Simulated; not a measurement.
Ge: geometry relaxation (part 2 of 2)

Continued. System: Ge (4 atoms in the cell). Method: DFT, PBE, plane waves, PAW, no spin polarisation; cutoff 420 eV, 12×12×4 k-mesh, Fermi–Dirac smearing of 0.02 eV. The structure was built on a prototype by a generator.

Geometry of the input (Å; fractional positions):
```
3.9192  0.0000  0.0000
-1.9596  3.3941  0.0000
0.0000  0.0000  6.4000
Ge 0.3333  0.6667  0.0000
Ge 0.6667  0.3333  0.5000
Ge 0.3333  0.6667  0.3750
Ge 0.6667  0.3333  0.8750
```

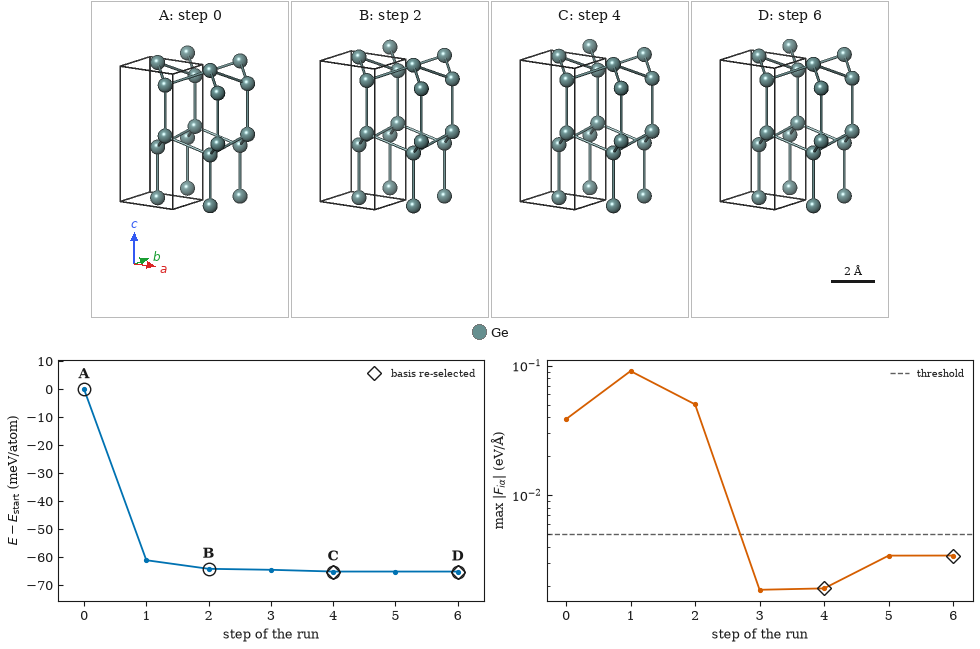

Figure 1. Frames of the relaxation (ball-and-stick view of the cell of the calculation, repeated 2 × 2 × 1, seen slightly off an axis) above the curves, on which the letters mark them (the first geometry is step 0 here and step 1 in the log).

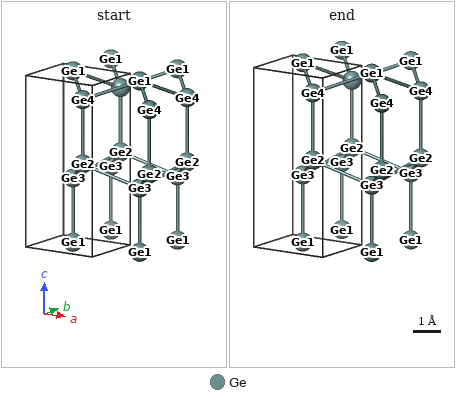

Figure 2. Before (left) and after (right) the relaxation, at one scale (ball-and-stick view of the cell of the calculation, repeated 2 × 2 × 1, seen slightly off an axis). No atom moves by more than 0.005 Å relative to the cell. The volume changes by +12.1 %, with a = b 3.919 → 4.058 Å (+3.6 %), c 6.400 → 6.693 Å (+4.6 %). Distances before and after: Ge1–Ge3 2.400 → 2.506 Å, Ge1–Ge4 2.400 → 2.489 Å. The space group stays P6_3/mmc (No. 194). The energy falls by 65.1 meV per atom in 4 geometry steps. The largest force component goes from 0.039 to 0.0034 eV/Å. Pressure: 8.92 GPa at the start and 0.00 GPa at the end. The energy change given includes the shifts at the re-selections in mid-walk, which come without any move. A last SCF at the same geometry on a re-selected plane-wave basis shifts the energy by next to nothing (0.0 meV per atom). (Atoms are counted from 1 in the order of the input.)

```
basis re-selected at this cell: Δ(F+E_penalty+E_count) = -1.148e-5 eV, ΔP = +0.000 GPa vs the last step (what re-selecting the basis moved, of the pressure what is left beyond the Pulay correction that the steps carried, after the strain that the cell walked since its last selection, with what the two solves' SCF thresholds leave and, on support functions, any second-order correction that the steps lacked; it is no measure of the basis error at this ecutwfc). This SCF's stress stands 2.13e-2 GPa from its target on what of the cell is left free (relax.cell.stress_tol is 5.00e-2 GPa) and its largest allowed force component is 3.42e-3 eV/Å (relax.f_tol is 5.00e-3 eV/Å): within both
SCF converged after 6 iterations
Free energy (F): -17179.865806 eV
Harris-Foulkes:  -17179.865806 eV  (|F-HF|=3.64e-12)
Internal energy: -17179.865536 eV  (E = F + TS)
E sigma→0 (E₀):  -17179.865671 eV
Entropy (-TS):   -0.000270 eV (-0.067 meV/atom)
Fermi energy:    7.931992 eV
--- Per-component energies (eV) ---
  E_band       = -630.254528
  E_kinetic    = 443.543938
  E_local      = -10046.995196  (includes V_loc(G=0)·N_el)
  E_nonlocal   = 1672.968152
  E_hartree    = 4403.814865
  E_xc         = -301.158969
  E_vxc        = -256.915705  (∫ρ·V_xc dr)
  E_paw        = -8078.803409  (= ΣΔE_a)
  E_vpaw       = -1250.486585  (= ΣTr[D̂ρ^β])
  E_aug_tail   = 0.001136  (compensation charges beyond the density's cutoff)
  E_ewald      = -5273.236055
  E_smearing   = -0.000270  (= −TS)
  E_closure    = -0.000000  (closes the sum)
  Σ components = -17179.865806   (vs F -17179.865806, Δ=0.00e0)
--- Forces (eV/Å), atoms counted from 1 ---
  atom   1  Ge    -0.00000000     0.00000000     0.00342467
  atom   2  Ge     0.00000000     0.00000000     0.00342467
  atom   3  Ge    -0.00000000    -0.00000000    -0.00342467
  atom   4  Ge     0.00000000     0.00000000    -0.00342467
  max |Σ_I F_I| component: 3.70e-17 eV/Å
--- Stress (GPa, compression-positive) ---
        0.007740       0.000000      -0.000000
        0.000000       0.007740      -0.000000
        0.000000      -0.000000      -0.021318
  P = ⅓ Tr σ = -0.0019 GPa (-0.019 kbar)
--- Band table (eV; the first three rows and the last of 57) ---
  k-point 0: bands = ["-16.8733", "-16.8733", "-16.8396", "-16.8396", "-16.8396", "-16.8271", "-16.8165", "-16.8165", "-16.7705", "-16.7705", "-16.6614", "-16.6614", "-16.6475", "-16.6328", "-16.6298", "-16.6298", "-16.6162", "-16.6162", "-16.5883", "-16.5883", "-4.5000", "-2.5619", "0.5373", "6.5311", "6.5311", "7.5357", "7.7428", "7.8005", "8.0486", "8.0486", "10.2029", "10.2029", "10.6584", "12.3992"]
  k-point 1: bands = ["-16.8696", "-16.8696", "-16.8472", "-16.8472", "-16.8373", "-16.8284", "-16.8080", "-16.8080", "-16.7772", "-16.7772", "-16.6563", "-16.6563", "-16.6459", "-16.6354", "-16.6351", "-16.6351", "-16.6106", "-16.6106", "-16.5917", "-16.5917", "-4.3204", "-3.0496", "1.3860", "5.3869", "6.6881", "6.6881", "7.7113", "7.7113", "7.9377", "9.0156", "10.5551", "10.5551", "11.0973", "12.0190"]
  k-point 2: bands = ["-16.8597", "-16.8597", "-16.8597", "-16.8597", "-16.8323", "-16.8323", "-16.7923", "-16.7923", "-16.7923", "-16.7923", "-16.6454", "-16.6454", "-16.6454", "-16.6454", "-16.6412", "-16.6412", "-16.6004", "-16.6004", "-16.6004", "-16.6004", "-3.8013", "-3.8013", "3.1961", "3.1961", "7.1264", "7.1264", "7.1264", "7.1264", "8.4854", "8.4854", "11.2679", "11.2679", "11.2679", "11.2679"]
  k-point 56: bands = ["-16.8877", "-16.8877", "-16.8672", "-16.8672", "-16.8077", "-16.8077", "-16.7512", "-16.7512", "-16.7302", "-16.7302", "-16.7150", "-16.7150", "-16.6842", "-16.6842", "-16.6563", "-16.6563", "-16.5905", "-16.5905", "-16.5683", "-16.5683", "-1.5530", "-1.5530", "-0.0582", "-0.0582", "3.8954", "3.8954", "6.0230", "6.0230", "9.1426", "9.1426", "12.0886", "12.0886", "13.5674", "13.5674"]
--- Relaxed structure (5 steps of the walk, 5 accepted, 2 SCFs on fresh bases) ---
  F+E_penalty+E_count = -17179.86580560 eV   max|allowed force component| = 3.425e-3 eV/Å   (the final SCF, on the basis selected at the relaxed cell)
  cell:  # Å, volume = 95.4690 Å³
    - [4.0584087520102505, -2.989308669204908e-11, 5.89577962493315e-18]
    - [-2.0292043759792375, 3.514685078196924, -2.9478898124289655e-18]
    - [9.627808127385702e-18, 2.263419052809182e-33, 6.692989624995504]
  atoms:
    - { symbol: Ge, position: [0.3333333333333333, 0.6666666666666664, 0.00031974455892447664] }
    - { symbol: Ge, position: [0.6666666666666665, 0.33333333333333326, 0.5003197445589245] }
    - { symbol: Ge, position: [0.3333333333333333, 0.6666666666666664, 0.37468025544107547] }
    - { symbol: Ge, position: [0.6666666666666665, 0.33333333333333326, 0.8746802554410756] }
```

### File rho_z.tsv
```
# z_ang	rho[e/angstrom^3]
# format = dft-planar-average/11
# lattice	4.058408752	-0.000000000	0.000000000
# lattice	-2.029204376	3.514685078	-0.000000000
# lattice	0.000000000	0.000000000	6.692989625
# sites	4
# site	32	0.000000000	2.343123385	0.002140047
# site	32	2.029204376	1.171561693	3.348634860
# site	32	0.000000000	2.343123385	2.507731062
# site	32	2.029204376	1.171561693	5.854225875
0.000000	1.424645e0
0.148733	1.153095e0
0.297466	6.792105e-1
0.446199	3.581455e-1
0.594932	2.126589e-1
0.743666	1.493239e-1
0.892399	1.180987e-1
1.041132	1.019382e-1
1.189865	9.468442e-2
1.338598	9.514214e-2
1.487331	1.034375e-1
1.636064	1.209437e-1
1.784797	1.549497e-1
1.933530	2.246938e-1
2.082263	3.868045e-1
2.230997	7.340512e-1
2.379730	1.207944e0
2.528463	1.424398e0
2.677196	1.176508e0
2.825929	8.278186e-1
2.974662	7.596528e-1
3.123395	1.030384e0
3.272128	1.375688e0
3.420861	1.343093e0
3.569594	9.118660e-1
3.718328	4.917434e-1
3.867061	2.697104e-1
4.015794	1.751240e-1
4.164527	1.310725e-1
4.313260	1.087569e-1
4.461993	9.726735e-2
4.610726	9.401130e-2
4.759459	9.823615e-2
4.908192	1.108254e-1
5.056925	1.350681e-1
5.205659	1.831753e-1
5.354392	2.883388e-1
5.503125	5.334941e-1
5.651858	9.734402e-1
5.800591	1.375323e0
5.949324	1.345298e0
6.098057	9.835541e-1
6.246790	7.479987e-1
6.395523	8.607061e-1
6.544257	1.223684e0
```

### Trajectory as extended XYZ (Å, eV, eV/Å), 7 frames, from step=1 to step=7
```
4
Lattice="3.9192 0.0000 0.0000 -1.9596 3.3941 0.0000 0.0000 0.0000 6.4000" Properties=species:S:1:pos:R:3:forces:R:3 step=1 energy=-17179.60543 pressure_GPa=8.92
Ge    0.0000    2.2627    0.0000    0.0000   0.0000  -0.0386
Ge    1.9596    1.1314    3.2000    0.0000   0.0000  -0.0386
Ge    0.0000    2.2627    2.4000    0.0000   0.0000   0.0386
Ge    1.9596    1.1314    5.6000    0.0000   0.0000   0.0386
4
Lattice="4.0131 0.0000 0.0000 -2.0066 3.4755 0.0000 0.0000 0.0000 6.6654" Properties=species:S:1:pos:R:3:forces:R:3 step=2 energy=-17179.84959 pressure_GPa=1.63
Ge    0.0000    2.3170    0.0097    0.0000   0.0000  -0.0908
Ge    2.0066    1.1585    3.3424    0.0000   0.0000  -0.0908
Ge    0.0000    2.3170    2.4898    0.0000   0.0000   0.0908
Ge    2.0066    1.1585    5.8226    0.0000   0.0000   0.0908
4
Lattice="4.0632 0.0000 0.0000 -2.0316 3.5188 0.0000 0.0000 0.0000 6.6547" Properties=species:S:1:pos:R:3:forces:R:3 step=3 energy=-17179.86188 pressure_GPa=0.18
Ge    0.0000    2.3459   -0.0029    0.0000   0.0000   0.0503
Ge    2.0316    1.1729    3.3244    0.0000   0.0000   0.0503
Ge    0.0000    2.3459    2.4984    0.0000   0.0000  -0.0503
Ge    2.0316    1.1729    5.8257    0.0000   0.0000  -0.0503
4
Lattice="4.0582 0.0000 0.0000 -2.0291 3.5145 0.0000 0.0000 0.0000 6.6877" Properties=species:S:1:pos:R:3:forces:R:3 step=4 energy=-17179.86328 pressure_GPa=0.01
Ge    0.0000    2.3430    0.0019    0.0000   0.0000   0.0019
Ge    2.0291    1.1715    3.3458    0.0000   0.0000   0.0019
Ge    0.0000    2.3430    2.5060    0.0000   0.0000  -0.0019
Ge    2.0291    1.1715    5.8498    0.0000   0.0000  -0.0019
4
Lattice="4.0582 0.0000 0.0000 -2.0291 3.5145 0.0000 0.0000 0.0000 6.6877" Properties=species:S:1:pos:R:3:forces:R:3 step=5 energy=-17179.86579 pressure_GPa=0.05
Ge    0.0000    2.3430    0.0019    0.0000   0.0000   0.0019
Ge    2.0291    1.1715    3.3458    0.0000   0.0000   0.0019
Ge    0.0000    2.3430    2.5060    0.0000   0.0000  -0.0019
Ge    2.0291    1.1715    5.8498    0.0000   0.0000  -0.0019
4
Lattice="4.0584 0.0000 0.0000 -2.0292 3.5147 0.0000 0.0000 0.0000 6.6930" Properties=species:S:1:pos:R:3:forces:R:3 step=6 energy=-17179.86579 pressure_GPa=-0.00
Ge    0.0000    2.3431    0.0021    0.0000   0.0000   0.0034
Ge    2.0292    1.1716    3.3486    0.0000   0.0000   0.0034
Ge    0.0000    2.3431    2.5077    0.0000   0.0000  -0.0034
Ge    2.0292    1.1716    5.8542    0.0000   0.0000  -0.0034
4
Lattice="4.0584 0.0000 0.0000 -2.0292 3.5147 0.0000 0.0000 0.0000 6.6930" Properties=species:S:1:pos:R:3:forces:R:3 step=7 energy=-17179.86581 pressure_GPa=-0.00
Ge    0.0000    2.3431    0.0021    0.0000   0.0000   0.0034
Ge    2.0292    1.1716    3.3486    0.0000   0.0000   0.0034
Ge    0.0000    2.3431    2.5077    0.0000   0.0000  -0.0034
Ge    2.0292    1.1716    5.8542    0.0000   0.0000  -0.0034
```

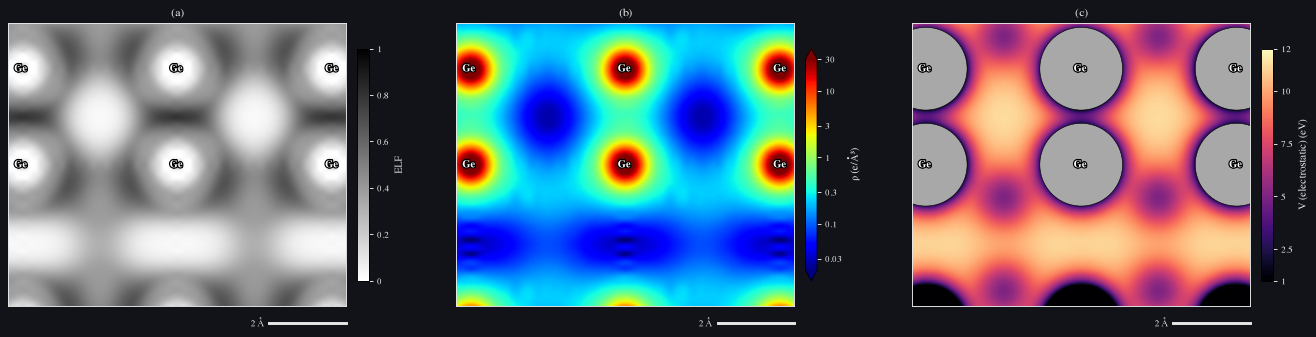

Figure 3. (a) ELF; (b) valence charge density (pseudo); (c) electrostatic potential (local pseudopotential plus Hartree) felt by an electron on the (010) plane of the conventional cell. Grey discs, where drawn, cover atomic cores. Away from the nuclei the density in this plane falls to 0.02 e/Å³ at its lowest. Outside the cores the potential energy rises away from the atoms and is highest about 2.4 Å from the nearest atoms; outside the discs it spans about 9 eV, and its zero is arbitrary. The fields are those of the smooth PAW valence density.

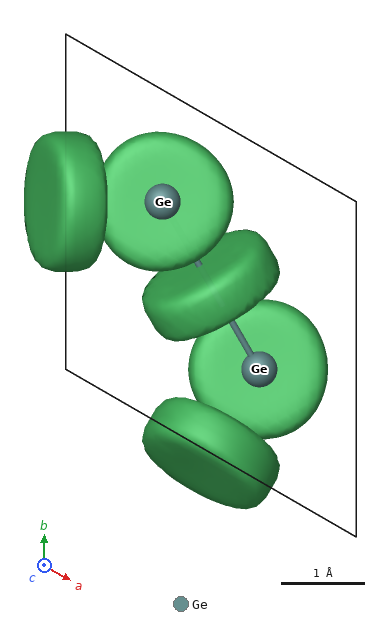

Figure 4. Isosurface of the electron localisation function at 0.55 (green), seen along the c axis. Only the valence region is drawn (cores and ρ < 0.01 e/Å³ removed). Sticks mark near contacts. The outline is the cell set on symmetry axes. Along the contacts the grid gives the following. Ge–Ge (2.49 Å): the ELF peaks at about 0.80 between the atoms (a covalent bond).

### Key numbers

| quantity | value |
| --- | --- |
| outcome | converged |
| space group (tolerance 0.01 Å) | P6₃/mmc (194) |
| electrons treated | 56 |
| free energy | −17179.8658 eV |
| Fermi energy | 7.932 eV |
| band gap | 0.04 eV |
| pressure | 0.00 GPa |
| final volume | 95.47 Å³ |
| largest force (length of the vector) at the end | 0.003 eV/Å |
| final cell | a = 4.058 Å, b = 4.058 Å, c = 6.693 Å, α = 90.00°, β = 90.00°, γ = 120.00° |
| wall time | 29 s (CPU time 58 s) |
| peak memory | 0.45 GiB |

Hardware used: 2 threads of Arm Neoverse V2. The host was shared, and the program was a development build.
